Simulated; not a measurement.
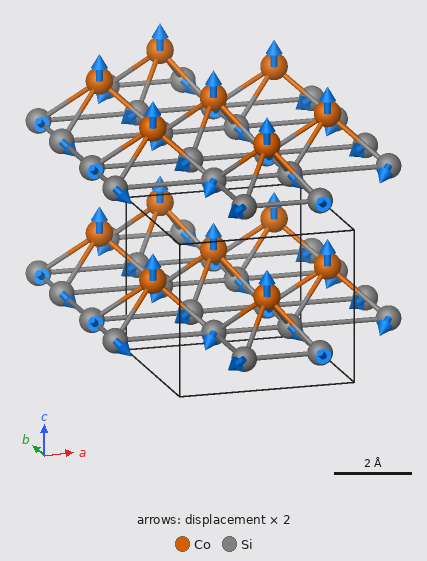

This is a relaxation of crystalline CoSi2 (a generated structure, set up in P4mm) (coarse preliminary run). The starting structure is drawn; blue arrows show the displacements (the part carried along by the change of the cell is left out), 2 times their true length.

The picture is a ball-and-stick view of the cell of the calculation, repeated 1 × 2 × 2 with one cell outlined, seen slightly off an axis.

Computed with DFT PBE, scalar-relativistic, plane waves, PAW. (plane-wave cutoff 420 eV; k-point mesh 4 × 4 × 4; occupations gaussian; smearing width 0.1 eV; collinear spin; cell and atoms relaxed; force threshold 0.04 eV/Å; at most 70 steps)

Question: What happened in the run?

Answer: The largest moves relative to the cell, 0.37 Å, are those of Co atoms. Largest moves by element: Co 0.37 Å, Si 0.30 Å. The volume changes by −18.2 %, with a = b 4.800 → 5.287 Å (+10.2 %), c 4.155 → 2.800 Å (−32.6 %). Some distances before and after: Si–Si 4.155 → 2.800 Å, Co–Si 3.362 → 2.335 Å, Si–Si 2.953 → 3.739 Å, Si–Si 2.088 → 2.644 Å. New near contacts form: Co–Si (3.36 → 2.34 Å). Among the angles between lasting bonds that change: Si–Co–Si 79.3° → 68.9°, Si–Co–Si 58.8° → 69.0°, Co–Si–Si 129.6° → 124.5°. The space group (tolerance 0.01 Å) goes from P4mm (No. 99) to P4/mmm (No. 123). The energy falls by 1085 meV per atom in 10 accepted moves (12 points after the start). Largest force component: 4 eV/Å at the start, 0.0015 eV/Å at the end. Pressure: 23.92 GPa at the start and 0.16 GPa at the end. At 2 points the geometry stayed and the basis and grid were re-selected for the new cell (energy shift of 3.9 meV per atom at most each time). The program noted that the starting moments weren't kept.

Limits of the set-up: the k-point mesh may be coarse for a cell with partly filled bands.

Run time: the PBE cell relaxation behind this (6 atoms in its input) took 81 s of wall time on one thread of AMD EPYC 9R45 (Zen 5), with a peak memory of 0.44 GiB. Command: `dft run input.yaml --threads 1 --pin off --max-ram 2560MiB --backend cpu --events-out ev --progress --plain --runs-dir out`. The host was shared with other jobs. The program was a development build.
